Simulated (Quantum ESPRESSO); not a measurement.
# Geometry relaxation, with input and output: TiS (part 2 of 2)

TiS (2 atoms in the cell); Kohn-Sham DFT of a periodic cell, PBE, SSSP 1.3 efficiency PBE, no spin polarisation (Quantum ESPRESSO 7.5); cutoff 748.31 eV, 9×9×8 k-mesh, fermi-dirac of 0.05 eV. The structure was built on a prototype by a generator; it need not be a known phase.

Geometry of the input (Å; fractional positions):
```
3.5726  0.0000  0.0000
-1.7863  3.1252  0.0000
0.0000  0.0000  3.5219
Ti 0.0000  0.0000  0.0000
S  0.6667  0.3333  0.5000
```

### Output, continued
```
     total energy              =    -143.50788016 Ry
     estimated scf accuracy    <          5.6E-10 Ry

     iteration #  4     ecut=    55.00 Ry     beta= 0.50
     Davidson diagonalization with overlap
     ethr =  3.10E-12,  avg # of iterations =  2.0

     negative rho (up, down):  4.864E-04 0.000E+00

     total energy              =    -143.50788016 Ry
     estimated scf accuracy    <          4.3E-10 Ry

     iteration #  5     ecut=    55.00 Ry     beta= 0.50
     Davidson diagonalization with overlap
     ethr =  2.41E-12,  avg # of iterations =  1.2

     negative rho (up, down):  4.864E-04 0.000E+00

     End of self-consistent calculation

     Number of k-points >= 100: set verbosity='high' to print the bands.

     the Fermi energy is     9.5890 ev

!    total energy              =    -143.50788016 Ry
     estimated scf accuracy    <          5.0E-12 Ry
     smearing contrib. (-TS)   =      -0.00035980 Ry
     internal energy E=F+TS    =    -143.50752036 Ry

     The total energy is F=E-TS. E is the sum of the following terms:
     one-electron contribution =     -53.10208773 Ry
     hartree contribution      =      31.96033330 Ry
     xc contribution           =     -26.35083659 Ry
     ewald contribution        =     -96.01492934 Ry

     convergence has been achieved in   5 iterations

     negative rho (up, down):  4.864E-04 0.000E+00

     Forces acting on atoms (cartesian axes, Ry/au):

     atom    1 type  1   force =     0.00000000    0.00040211    0.00000000
     atom    2 type  2   force =     0.00000000   -0.00040211    0.00000000

     Total force =     0.000569     Total SCF correction =     0.000001

     Computing stress (Cartesian axis) and pressure

     negative rho (up, down):  4.864E-04 0.000E+00
          total   stress  (Ry/bohr**3)                   (kbar)     P=     -212.24
  -0.00131084   0.00000000   0.00000000         -192.83        0.00        0.00
   0.00000000  -0.00136047   0.00000000            0.00     -200.13        0.00
   0.00000000  -0.00000000  -0.00165699            0.00       -0.00     -243.75

     Energy error            =      4.1E-07 Ry
     Gradient error          =      4.0E-04 Ry/Bohr

     number of scf cycles    =   2
     number of bfgs steps    =   1

     energy             old  =    -143.5078797581 Ry
     energy             new  =    -143.5078801649 Ry

     CASE: energy            _new < energy            _old

     WARNING: bfgs curvature condition failed, Theta= 0.930
     new trust radius        =       0.0005142927 bohr
     new conv_thr            =            4.0E-12 Ry

ATOMIC_POSITIONS (crystal)
Ti               0.0000831250        0.0001662501        0.0000000000
S                0.6665835417        0.3331670832        0.5000000000

     NEW-OLD atomic charge density approx. for the potential

     Check: negative core charge=   -0.000003

     negative rho (up, down):  4.864E-04 0.000E+00

     Self-consistent Calculation

     iteration #  1     ecut=    55.00 Ry     beta= 0.50
     Davidson diagonalization with overlap
     ethr =  1.00E-06,  avg # of iterations =  2.0

     Threshold (ethr) on eigenvalues was too large:
     Diagonalizing with lowered threshold

     Davidson diagonalization with overlap
     ethr =  2.22E-10,  avg # of iterations =  5.1

     negative rho (up, down):  4.864E-04 0.000E+00

     total energy              =    -143.50788054 Ry
     estimated scf accuracy    <       0.00000004 Ry

     iteration #  2     ecut=    55.00 Ry     beta= 0.50
     Davidson diagonalization with overlap
     ethr =  2.04E-10,  avg # of iterations =  2.0

     negative rho (up, down):  4.864E-04 0.000E+00

     total energy              =    -143.50788054 Ry
     estimated scf accuracy    <          3.3E-09 Ry

     iteration #  3     ecut=    55.00 Ry     beta= 0.50
     Davidson diagonalization with overlap
     ethr =  1.83E-11,  avg # of iterations =  1.9

     negative rho (up, down):  4.864E-04 0.000E+00

     total energy              =    -143.50788054 Ry
     estimated scf accuracy    <          4.2E-10 Ry

     iteration #  4     ecut=    55.00 Ry     beta= 0.50
     Davidson diagonalization with overlap
     ethr =  2.35E-12,  avg # of iterations =  2.0

     negative rho (up, down):  4.864E-04 0.000E+00

     total energy              =    -143.50788054 Ry
     estimated scf accuracy    <          1.4E-10 Ry

     iteration #  5     ecut=    55.00 Ry     beta= 0.50
     Davidson diagonalization with overlap
     ethr =  7.58E-13,  avg # of iterations =  1.8

     negative rho (up, down):  4.864E-04 0.000E+00

     total energy              =    -143.50788054 Ry
     estimated scf accuracy    <          7.5E-12 Ry

     iteration #  6     ecut=    55.00 Ry     beta= 0.50
     Davidson diagonalization with overlap
     ethr =  1.00E-13,  avg # of iterations =  1.9

     negative rho (up, down):  4.864E-04 0.000E+00

     End of self-consistent calculation

     Number of k-points >= 100: set verbosity='high' to print the bands.

     the Fermi energy is     9.5890 ev

!    total energy              =    -143.50788054 Ry
     estimated scf accuracy    <          2.3E-13 Ry
     smearing contrib. (-TS)   =      -0.00035976 Ry
     internal energy E=F+TS    =    -143.50752078 Ry

     The total energy is F=E-TS. E is the sum of the following terms:
     one-electron contribution =     -53.10224007 Ry
     hartree contribution      =      31.96041053 Ry
     xc contribution           =     -26.35084040 Ry
     ewald contribution        =     -96.01485084 Ry

     convergence has been achieved in   6 iterations

     negative rho (up, down):  4.864E-04 0.000E+00

     Forces acting on atoms (cartesian axes, Ry/au):

     atom    1 type  1   force =     0.00000000    0.00033015    0.00000000
     atom    2 type  2   force =     0.00000000   -0.00033015    0.00000000

     Total force =     0.000467     Total SCF correction =     0.000001

     Computing stress (Cartesian axis) and pressure

     negative rho (up, down):  4.864E-04 0.000E+00
          total   stress  (Ry/bohr**3)                   (kbar)     P=     -212.23
  -0.00131100   0.00000000   0.00000000         -192.85        0.00        0.00
   0.00000000  -0.00136026   0.00000000            0.00     -200.10        0.00
   0.00000000  -0.00000000  -0.00165696            0.00       -0.00     -243.75

     Energy error            =      3.8E-07 Ry
     Gradient error          =      3.3E-04 Ry/Bohr

     bfgs converged in   3 scf cycles and   2 bfgs steps
     (criteria: energy <  1.0E-05 Ry, force <  4.0E-04 Ry/Bohr)

     End of BFGS Geometry Optimization

     Final energy             =    -143.5078805416 Ry

     File ./tmp/pwscf.bfgs deleted, as requested
Begin final coordinates

ATOMIC_POSITIONS (crystal)
Ti               0.0000831250        0.0001662501        0.0000000000
S                0.6665835417        0.3331670832        0.5000000000
End final coordinates

=------------------------------------------------------------------------------=
   JOB DONE.
=------------------------------------------------------------------------------=
```

### Trajectory as extended XYZ (Å, eV, eV/Å), 3 frames, from step=0 to step=2
```
2
Lattice="3.5726 0.0000 0.0000 -1.7863 3.1252 0.0000 0.0000 0.0000 3.5219" Properties=species:S:1:pos:R:3:forces:R:3 step=0 energy=-1952.52417
Ti    0.0000    0.0000    0.0000    0.0000   0.0120   0.0000
S     1.7863    1.0417    1.7609    0.0000  -0.0120   0.0000
2
Lattice="3.5726 0.0000 0.0000 -1.7863 3.1252 0.0000 0.0000 0.0000 3.5219" Properties=species:S:1:pos:R:3:forces:R:3 step=1 energy=-1952.52418
Ti    0.0000    0.0002    0.0000    0.0000   0.0103   0.0000
S     1.7863    1.0415    1.7609    0.0000  -0.0103   0.0000
2
Lattice="3.5726 0.0000 0.0000 -1.7863 3.1252 0.0000 0.0000 0.0000 3.5219" Properties=species:S:1:pos:R:3:forces:R:3 step=2 energy=-1952.52418
Ti    0.0000    0.0005    0.0000    0.0000   0.0085   0.0000
S     1.7863    1.0412    1.7609    0.0000  -0.0085   0.0000
```

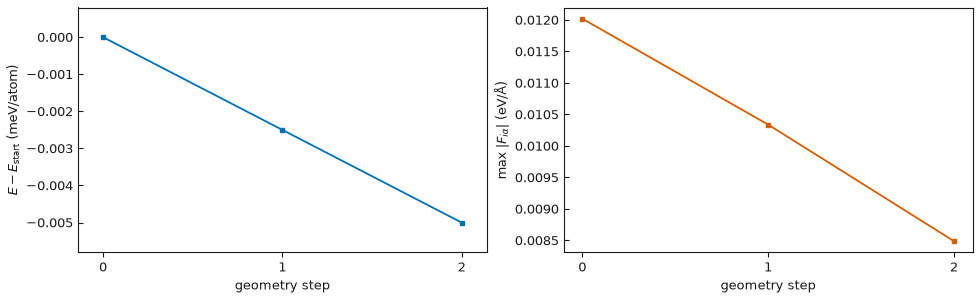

**Figure 1.** Progress of the relaxation, step by step (steps are counted from 0). The atoms keep their places (all moves are under 0.005 Å). The cell stays as it was. The space group stays Amm2 (No. 38). Over 2 geometry steps the energy falls by next to nothing (0.0 meV per atom). The largest force component goes from 0.012 to 0.0085 eV/Å.

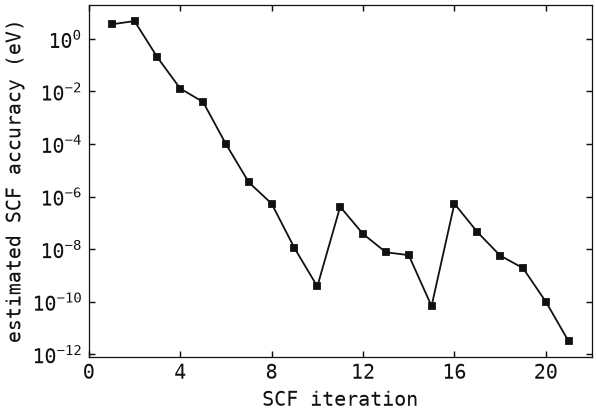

**Figure 2.** Convergence of the self-consistent field: estimated SCF accuracy against the iteration. The field takes 21 iterations in all.

### Summary

| quantity | value |
| --- | --- |
| outcome | converged |
| space group (tolerance 0.01 Å) | Amm2 (38) |
| electrons treated | 18 |
| free energy | −1952.5242 eV |
| Fermi energy | 9.589 eV |
| gap on the k-point mesh | none (metallic) |
| pressure | −21.22 GPa |
| final volume | 39.32 Å³ |
| largest force (length of the vector) at the end | 0.008 eV/Å |
| final cell | a = 3.573 Å, b = 3.600 Å, c = 3.522 Å, α = 90.00°, β = 90.00°, γ = 119.75° |
| hardware | 2 threads of Intel Xeon @ 3.00GHz (Skylake/Cascade Lake), 12 GiB of memory available, shared host |
| wall time | 62 s (CPU time 2 min) |
| peak memory | 0.32 GiB |

### Remarks

Notes on the run: negative rho. The cell is under a tension of 21 GPa at this level, so it is not at its equilibrium volume.
